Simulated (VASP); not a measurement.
# Geometry relaxation of AlIn₃As₄ (part 5 of 5)

Continued. System: AlIn₃As₄ (16 atoms in the cell). Method: Kohn-Sham DFT of a periodic cell, PBEsol, VASP PAW PBE potentials, recommended, no spin polarisation (VASP 6.6.1); cutoff 600 eV, 6×6×6 k-mesh, Gaussian smearing of 0.03 eV. The structure was built on a prototype by a generator; it need not be a known phase.

Geometry of the input (Å; fractional positions):
```
-5.9422  0.0000  5.9422
-5.9422  -5.9422  0.0000
0.0000  -5.9422  5.9422
Al -0.0000  0.5000  0.0000
Al 0.0000  0.0000  0.0000
In 0.0000  0.5000  0.5000
In 0.0000  -0.0000  0.5000
In 0.5000  0.5000  0.0000
In 0.5000  -0.0000  0.0000
In 0.5000  0.5000  0.5000
In 0.5000  -0.0000  0.5000
As 0.1250  0.1250  0.1250
As 0.1250  0.6250  0.1250
As 0.1250  0.1250  0.6250
As 0.1250  0.6250  0.6250
As 0.6250  0.1250  0.1250
As 0.6250  0.6250  0.1250
As 0.6250  0.1250  0.6250
As 0.6250  0.6250  0.6250
```

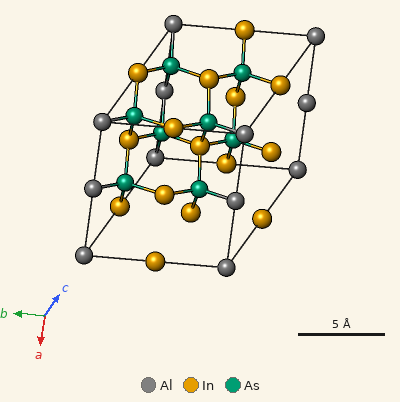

**Figure 1.** The geometry at step 5 of the log (ball-and-stick view of the reduced cell, seen at an oblique angle).

**Parts of OUTCAR, continued**
```
 k-point     5 :       0.0000    0.3333    0.0000
  band No.  band energies     occupation
      1     -10.2623      2.00000
      2     -10.2612      2.00000
      3     -10.2051      2.00000
      4     -10.1935      2.00000
      5     -10.1757      2.00000
      6     -10.1716      2.00000
      7     -10.1214      2.00000
      8     -10.1039      2.00000
      9     -10.0797      2.00000
     10     -10.0712      2.00000
     11     -10.0630      2.00000
     12     -10.0594      2.00000
     13     -10.0514      2.00000
     14     -10.0350      2.00000
     15     -10.0343      2.00000
     16     -10.0289      2.00000
     17     -10.0260      2.00000
     18     -10.0209      2.00000
     19     -10.0086      2.00000
     20      -9.9979      2.00000
     21      -9.9882      2.00000
     22      -9.9830      2.00000
     23      -9.9812      2.00000
     24      -9.9806      2.00000
     25      -9.9778      2.00000
     26      -9.9719      2.00000
     27      -9.9494      2.00000
     28      -9.9396      2.00000
     29      -9.9342      2.00000
     30      -9.9298      2.00000
     31      -7.4100      2.00000
     32      -6.7301      2.00000
     33      -6.1804      2.00000
     34      -6.1797      2.00000
     35      -6.1588      2.00000
     36      -5.9060      2.00000
     37      -5.8534      2.00000
     38      -5.8401      2.00000
     39      -1.4039      2.00000
     40      -1.4034      2.00000
     41      -1.3810      2.00000
     42      -1.3288      2.00000
     43      -1.2471      2.00000
     44      -1.2361      2.00000
     45      -0.5267      2.00000
     46       1.2596      2.00000
     47       1.3120      2.00000
     48       1.3519      2.00000
     49       1.6748      2.00000
     50       1.9259      2.00000
     51       1.9280      2.00000
     52       1.9517      2.00000
     53       2.0626      2.00000
     54       2.0919      2.00000
     55       2.1383      2.00000
     56       2.6707      2.00000
     57       2.7301      2.00000
     58       2.8235      2.00000
     59       3.3767      2.00000
     60       3.3890      2.00000
     61       3.8287      2.00000
     62       3.8304      2.00000
     63       5.3434      0.00000
     64       5.5447      0.00000
     65       5.9568      0.00000
     66       5.9940      0.00000
     67       6.0298      0.00000
     68       6.2985      0.00000
     69       6.4680      0.00000
     70       6.5584      0.00000
     71       7.2120      0.00000
     72       7.2768      0.00000
     73       7.5366      0.00000
     74       8.2178      0.00000

 [... the levels of 18 k-points are left out ...]

 k-point    24 :      -0.1667   -0.3333   -0.1667
  band No.  band energies     occupation
      1     -10.2663      2.00000
      2     -10.2631      2.00000
      3     -10.2080      2.00000
      4     -10.1966      2.00000
      5     -10.1724      2.00000
      6     -10.1700      2.00000
      7     -10.1204      2.00000
      8     -10.1037      2.00000
      9     -10.0825      2.00000
     10     -10.0711      2.00000
     11     -10.0622      2.00000
     12     -10.0609      2.00000
     13     -10.0495      2.00000
     14     -10.0338      2.00000
     15     -10.0336      2.00000
     16     -10.0282      2.00000
     17     -10.0252      2.00000
     18     -10.0206      2.00000
     19     -10.0111      2.00000
     20      -9.9992      2.00000
     21      -9.9856      2.00000
     22      -9.9841      2.00000
     23      -9.9818      2.00000
     24      -9.9791      2.00000
     25      -9.9760      2.00000
     26      -9.9696      2.00000
     27      -9.9489      2.00000
     28      -9.9387      2.00000
     29      -9.9325      2.00000
     30      -9.9298      2.00000
     31      -7.4989      2.00000
     32      -6.4854      2.00000
     33      -6.4228      2.00000
     34      -6.1616      2.00000
     35      -6.1298      2.00000
     36      -5.9204      2.00000
     37      -5.8701      2.00000
     38      -5.6856      2.00000
     39      -1.5556      2.00000
     40      -1.5339      2.00000
     41      -1.4079      2.00000
     42      -1.3251      2.00000
     43      -1.3167      2.00000
     44      -1.1345      2.00000
     45      -0.9383      2.00000
     46       1.1212      2.00000
     47       1.6608      2.00000
     48       1.7034      2.00000
     49       1.7554      2.00000
     50       1.8983      2.00000
     51       1.9516      2.00000
     52       1.9835      2.00000
     53       2.1164      2.00000
     54       2.3126      2.00000
     55       2.8095      2.00000
     56       2.8396      2.00000
     57       2.8821      2.00000
     58       2.8917      2.00000
     59       2.9049      2.00000
     60       3.2035      2.00000
     61       3.6067      2.00000
     62       4.0311      2.00000
     63       5.6185      0.00000
     64       5.6474      0.00000
     65       5.8288      0.00000
     66       5.8791      0.00000
     67       6.1370      0.00000
     68       6.1677      0.00000
     69       6.2730      0.00000
     70       6.3747      0.00000
     71       6.5008      0.00000
     72       6.9983      0.00000
     73       7.1781      0.00000
     74       7.9540      0.00000

 [... further k-points ...]

------------------------ aborting loop because EDIFF is reached ----------------------------------------

  FORCE on cell =-STRESS in cart. coord.  units (eV):
  Direction    XX          YY          ZZ          XY          YZ          ZX
  --------------------------------------------------------------------------------------
  -------------------------------------------------------------------------------------
  Total        0.0187352      0.0187352      0.0138090     -0.0260690     -0.0000000      0.0000000
  in kB        0.0700085      0.0700085      0.0516006     -0.0974128     -0.0000000      0.0000000
  external PRESSURE =       0.0638726 kB  Pullay stress =       0.0000000 kB

 VOLUME and BASIS-vectors are now :
 -----------------------------------------------------------------------------
  energy-cutoff  :      600.00
  volume of cell :      428.76
      direct lattice vectors                 reciprocal lattice vectors
    -5.984406323  0.000217425  5.986132504    -0.083547441  0.083547441  0.083526384
    -5.984188898 -5.984188898  0.000000000    -0.083553512 -0.083553512 -0.083526384
     0.000217425 -5.984406323  5.986132504     0.083547441 -0.083547441  0.083526384

 POSITION                                       TOTAL-FORCE (eV/Angst)
 -----------------------------------------------------------------------------------
     -2.99209     -2.99209      0.00352        -0.000000     -0.000000      0.001055
     -5.98419     -5.98419      0.00352        -0.000000     -0.000000      0.001055
     -3.00003     -5.97626      2.99452        -0.000070      0.000070     -0.000828
     -5.99212     -8.96835      2.99452        -0.000070      0.000070     -0.000828
     -5.97626     -3.00003      2.99452         0.000070     -0.000070     -0.000828
     -8.96835     -5.99212      2.99452         0.000070     -0.000070     -0.000828
     -5.98419     -5.98419      5.97610        -0.000000     -0.000000      0.000282
     -2.99209     -2.99209      5.97610        -0.000000     -0.000000      0.000282
     -1.49605     -1.49605      1.37676        -0.000000     -0.000000      0.002561
     -4.48814     -4.48814      1.37676        -0.000000     -0.000000      0.002561
     -1.43404     -4.55014      4.55130         0.001949     -0.001949     -0.002607
     -4.42614     -7.54224      4.55130         0.001949     -0.001949     -0.002607
     -4.55014     -1.43404      4.55130        -0.001949      0.001949     -0.002607
     -7.54224     -4.42614      4.55130        -0.001949      0.001949     -0.002607
     -4.48814     -4.48814      7.48264        -0.000000     -0.000000      0.002972
     -7.48024     -7.48024      7.48264        -0.000000     -0.000000      0.002972
 -----------------------------------------------------------------------------------
    total drift:                                0.000000      0.000000      0.000310

  FREE ENERGIE OF THE ION-ELECTRON SYSTEM (eV)
  ---------------------------------------------------
  free  energy   TOTEN  =       -70.8528281848 eV

  energy  without entropy=      -70.8527665393  energy(sigma->0) =      -70.85279736

 reached required accuracy - stopping structural energy minimisation
```

**CONTCAR**
```
AlIn3As4
   1.00000000000000
    -5.9844063227331823    0.0002174250522450    5.9861325038516133
    -5.9841888976809363   -5.9841888976809363    0.0000000000000000
     0.0002174250522450   -5.9844063227331823    5.9861325038516133
  Al              In              As
     2     6     8
Direct
     0.0002936624154718    0.4997063375845283    0.0002936624154718
     0.0002936624154718    0.9997063375845282    0.0002936624154718
     0.0014652231448962    0.4998782877517255    0.4987782013516525
     0.0014652231448962    0.9998782877517256    0.4987782013516525
     0.4987782013516525    0.4998782877517255    0.0014652231448962
     0.4987782013516525    0.9998782877517256    0.0014652231448962
     0.4991619042385179    0.5008380957614823    0.4991619042385179
     0.4991619042385179    0.0008380957614822    0.4991619042385179
     0.1149958168444763    0.1350041831555237    0.1149958168444763
     0.1149958168444763    0.6350041831555238    0.1149958168444763
     0.1198115017744453    0.1198462972365553    0.6404959037524441
     0.1198115017744453    0.6198462972365552    0.6404959037524441
     0.6404959037524441    0.1198462972365553    0.1198115017744453
     0.6404959037524441    0.6198462972365552    0.1198115017744453
     0.6249977864780958    0.1250022135219042    0.6249977864780958
     0.6249977864780958    0.6250022135219042    0.6249977864780958

  0.00000000E+00  0.00000000E+00  0.00000000E+00
  0.00000000E+00  0.00000000E+00  0.00000000E+00
  0.00000000E+00  0.00000000E+00  0.00000000E+00
  0.00000000E+00  0.00000000E+00  0.00000000E+00
  0.00000000E+00  0.00000000E+00  0.00000000E+00
  0.00000000E+00  0.00000000E+00  0.00000000E+00
  0.00000000E+00  0.00000000E+00  0.00000000E+00
  0.00000000E+00  0.00000000E+00  0.00000000E+00
  0.00000000E+00  0.00000000E+00  0.00000000E+00
  0.00000000E+00  0.00000000E+00  0.00000000E+00
  0.00000000E+00  0.00000000E+00  0.00000000E+00
  0.00000000E+00  0.00000000E+00  0.00000000E+00
  0.00000000E+00  0.00000000E+00  0.00000000E+00
  0.00000000E+00  0.00000000E+00  0.00000000E+00
  0.00000000E+00  0.00000000E+00  0.00000000E+00
  0.00000000E+00  0.00000000E+00  0.00000000E+00
```

**Trajectory as extended XYZ (Å, eV, eV/Å), 6 of the 10 frames kept, from step=0 to step=9**
```
16
Lattice="-5.9422 0.0000 5.9422 -5.9422 -5.9422 0.0000 0.0000 -5.9422 5.9422" Properties=species:S:1:pos:R:3:forces:R:3 step=0 energy=-70.42080
Al   -2.9711   -2.9711    0.0000    0.0000   0.0000  -0.0530
Al    0.0000    0.0000    0.0000    0.0000   0.0000  -0.0530
In   -2.9711   -5.9422    2.9711    0.0484  -0.0484   0.0004
In    0.0000   -2.9711    2.9711    0.0484  -0.0484   0.0004
In   -5.9422   -2.9711    2.9711   -0.0484   0.0484   0.0004
In   -2.9711    0.0000    2.9711   -0.0484   0.0484   0.0004
In   -5.9422   -5.9422    5.9422    0.0000   0.0000   0.0484
In   -2.9711   -2.9711    5.9422    0.0000   0.0000   0.0484
As   -1.4855   -1.4855    1.4855    0.0000   0.0000  -1.2553
As   -4.4566   -4.4566    1.4855    0.0000   0.0000  -1.2553
As   -1.4855   -4.4566    4.4566    0.6286  -0.6286   0.6306
As   -4.4566   -7.4277    4.4566    0.6286  -0.6286   0.6306
As   -4.4566   -1.4855    4.4566   -0.6286   0.6286   0.6306
As   -7.4277   -4.4566    4.4566   -0.6286   0.6286   0.6306
As   -4.4566   -4.4566    7.4277    0.0000   0.0000  -0.0020
As   -7.4277   -7.4277    7.4277    0.0000   0.0000  -0.0020
16
Lattice="-6.0356 -0.0007 6.0350 -6.0363 -6.0363 0.0000 -0.0007 -6.0356 6.0350" Properties=species:S:1:pos:R:3:forces:R:3 step=2 energy=-70.73353
Al   -9.0544   -9.0544   12.0671    0.0000   0.0000  -0.0154
Al   -6.0363   -6.0363   12.0671    0.0000   0.0000  -0.0154
In   -9.0515   -6.0392    9.0525   -0.0547   0.0547   0.0078
In  -12.0697   -9.0574    9.0525   -0.0547   0.0547   0.0078
In   -6.0392   -9.0515    9.0525    0.0547  -0.0547   0.0078
In   -9.0574  -12.0697    9.0525    0.0547  -0.0547   0.0078
In   -6.0363   -6.0363    6.0376    0.0000   0.0000  -0.0595
In   -9.0544   -9.0544    6.0376    0.0000   0.0000  -0.0595
As   -1.5091   -1.5091    1.4419    0.0000   0.0000  -0.4650
As   -4.5272   -4.5272    1.4419    0.0000   0.0000  -0.4650
As   -1.4759   -4.5603    4.5598    0.2588  -0.2588   0.2705
As   -4.4941   -7.5785    4.5598    0.2588  -0.2588   0.2705
As   -4.5603   -1.4759    4.5598   -0.2588   0.2588   0.2705
As   -7.5785   -4.4941    4.5598   -0.2588   0.2588   0.2705
As   -4.5272   -4.5272    7.5436    0.0000   0.0000  -0.0167
As   -7.5454   -7.5454    7.5436    0.0000   0.0000  -0.0167
16
Lattice="-5.9847 -0.0025 5.9874 -5.9872 -5.9872 0.0000 -0.0025 -5.9847 5.9874" Properties=species:S:1:pos:R:3:forces:R:3 step=4 energy=-70.84836
Al   -8.9808   -8.9808   11.9700    0.0000   0.0000   0.0891
Al   -5.9872   -5.9872   11.9700    0.0000   0.0000   0.0891
In   -2.9948   -5.9860    2.9942   -0.0843   0.0843   0.0225
In   -5.9884   -8.9796    2.9942   -0.0843   0.0843   0.0225
In   -5.9860   -2.9948    2.9942    0.0843  -0.0843   0.0225
In   -8.9796   -5.9884    2.9942    0.0843  -0.0843   0.0225
In   -5.9872   -5.9872    5.9871    0.0000   0.0000  -0.0948
In   -2.9936   -2.9936    5.9871    0.0000   0.0000  -0.0948
As   -1.4968   -1.4968    1.3786    0.0000   0.0000  -0.0077
As   -4.4904   -4.4904    1.3786    0.0000   0.0000  -0.0077
As   -1.4372   -4.5500    4.5523   -0.0055   0.0055  -0.0095
As   -4.4308   -7.5436    4.5523   -0.0055   0.0055  -0.0095
As   -4.5500   -1.4372    4.5523    0.0055  -0.0055  -0.0095
As   -7.5436   -4.4308    4.5523    0.0055  -0.0055  -0.0095
As   -4.4904   -4.4904    7.4830    0.0000   0.0000  -0.0124
As   -7.4840   -7.4840    7.4830    0.0000   0.0000  -0.0124
16
Lattice="-5.9847 0.0007 5.9871 -5.9840 -5.9840 0.0000 0.0007 -5.9847 5.9871" Properties=species:S:1:pos:R:3:forces:R:3 step=5 energy=-70.85187
Al   -8.9760   -8.9760   11.9741    0.0000   0.0000   0.0346
Al   -5.9840   -5.9840   11.9741    0.0000   0.0000   0.0346
In   -2.9961   -5.9799    2.9953   -0.0361   0.0361  -0.0048
In   -5.9881   -8.9719    2.9953   -0.0361   0.0361  -0.0048
In   -5.9799   -2.9961    2.9953    0.0361  -0.0361  -0.0048
In   -8.9719   -5.9881    2.9953    0.0361  -0.0361  -0.0048
In   -5.9840   -5.9840    5.9818    0.0000   0.0000  -0.0526
In   -2.9920   -2.9920    5.9818    0.0000   0.0000  -0.0526
As   -1.4960   -1.4960    1.3769    0.0000   0.0000   0.0108
As   -4.4880   -4.4880    1.3769    0.0000   0.0000   0.0108
As   -1.4344   -4.5496    4.5523    0.0003  -0.0003  -0.0015
As   -4.4265   -7.5416    4.5523    0.0003  -0.0003  -0.0015
As   -4.5496   -1.4344    4.5523   -0.0003   0.0003  -0.0015
As   -7.5416   -4.4265    4.5523   -0.0003   0.0003  -0.0015
As   -4.4880   -4.4880    7.4821    0.0000   0.0000   0.0196
As   -7.4800   -7.4800    7.4821    0.0000   0.0000   0.0196
16
Lattice="-5.9844 -0.0015 5.9863 -5.9859 -5.9859 0.0000 -0.0015 -5.9844 5.9863" Properties=species:S:1:pos:R:3:forces:R:3 step=7 energy=-70.85275
Al   -2.9930   -2.9930    0.0033    0.0000   0.0000   0.0074
Al   -5.9859   -5.9859    0.0033    0.0000   0.0000   0.0074
In   -3.0019   -5.9770    2.9945    0.0009  -0.0009   0.0056
In   -5.9948   -8.9700    2.9945    0.0009  -0.0009   0.0056
In   -5.9770   -3.0019    2.9945   -0.0009   0.0009   0.0056
In   -8.9700   -5.9948    2.9945   -0.0009   0.0009   0.0056
In   -5.9859   -5.9859    5.9757    0.0000   0.0000   0.0133
In   -2.9930   -2.9930    5.9757    0.0000   0.0000   0.0133
As   -1.4965   -1.4965    1.3767    0.0000   0.0000  -0.0018
As   -4.4894   -4.4894    1.3767    0.0000   0.0000  -0.0018
As   -1.4355   -4.5504    4.5520    0.0043  -0.0043  -0.0139
As   -4.4285   -7.5434    4.5520    0.0043  -0.0043  -0.0139
As   -4.5504   -1.4355    4.5520   -0.0043   0.0043  -0.0139
As   -7.5434   -4.4285    4.5520   -0.0043   0.0043  -0.0139
As   -4.4894   -4.4894    7.4827    0.0000   0.0000  -0.0021
As   -7.4824   -7.4824    7.4827    0.0000   0.0000  -0.0021
16
Lattice="-5.9844 0.0002 5.9861 -5.9842 -5.9842 0.0000 0.0002 -5.9844 5.9861" Properties=species:S:1:pos:R:3:forces:R:3 step=9 energy=-70.85283
Al   -2.9921   -2.9921    0.0035    0.0000   0.0000   0.0011
Al   -5.9842   -5.9842    0.0035    0.0000   0.0000   0.0011
In   -3.0000   -5.9763    2.9945   -0.0001   0.0001  -0.0008
In   -5.9921   -8.9684    2.9945   -0.0001   0.0001  -0.0008
In   -5.9763   -3.0000    2.9945    0.0001  -0.0001  -0.0008
In   -8.9684   -5.9921    2.9945    0.0001  -0.0001  -0.0008
In   -5.9842   -5.9842    5.9761    0.0000   0.0000   0.0003
In   -2.9921   -2.9921    5.9761    0.0000   0.0000   0.0003
As   -1.4960   -1.4960    1.3768    0.0000   0.0000   0.0026
As   -4.4881   -4.4881    1.3768    0.0000   0.0000   0.0026
As   -1.4340   -4.5501    4.5513    0.0019  -0.0019  -0.0026
As   -4.4261   -7.5422    4.5513    0.0019  -0.0019  -0.0026
As   -4.5501   -1.4340    4.5513   -0.0019   0.0019  -0.0026
As   -7.5422   -4.4261    4.5513   -0.0019   0.0019  -0.0026
As   -4.4881   -4.4881    7.4826    0.0000   0.0000   0.0030
As   -7.4802   -7.4802    7.4826    0.0000   0.0000   0.0030
```

Time and hardware: the PBEsol cell relaxation behind this (16 atoms in its input) took 57 min on 4 MPI ranks of Intel Xeon 6975P-C (Granite Rapids). Launch command: `mpirun -np 4 vasp_std > vasp.out`. The host was shared, so the time is rough.
